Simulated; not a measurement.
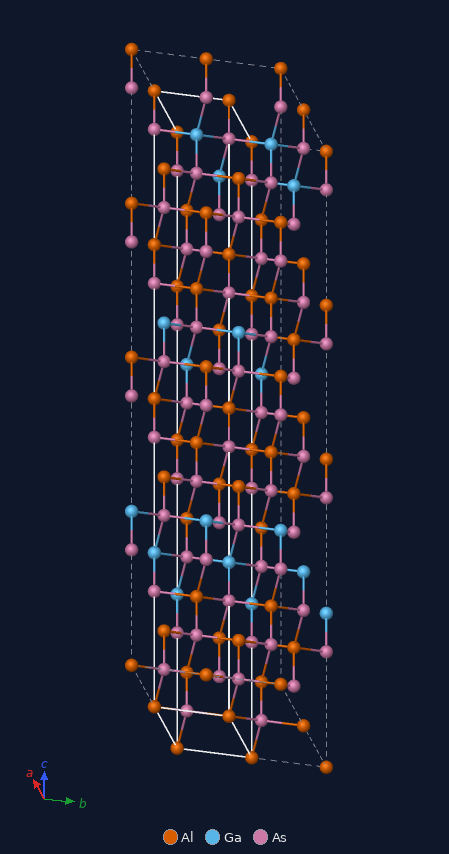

We look at a ball-and-stick model of the crystal from a general direction. The solid frame is a single conventional unit cell within a 2×2×1 block.

Al$_{3}$GaAs$_{4}$, space group R3m (No. 160), a = 4.01 Å, b = 4.01 Å, c = 39.29 Å, α = 90.00°, β = 90.00°, γ = 120.00°.

Computed with difference of finished runs, DFT, r2SCAN, plane waves, PAW. Settings: an energy cutoff of 500 eV.

**Is it conducting or gapped at this level?**

A semiconductor at this level, with a gap of 1.70 eV.

The initial geometry was a structure type filled with these elements by a generator (whether the compound takes this form wasn't checked). Earlier steps of the study, as a rule a relaxation of our own, may have changed the cell and positions, so they can lie some per cent off the listed ones. The program was used for an electronic-structure calculation on it.
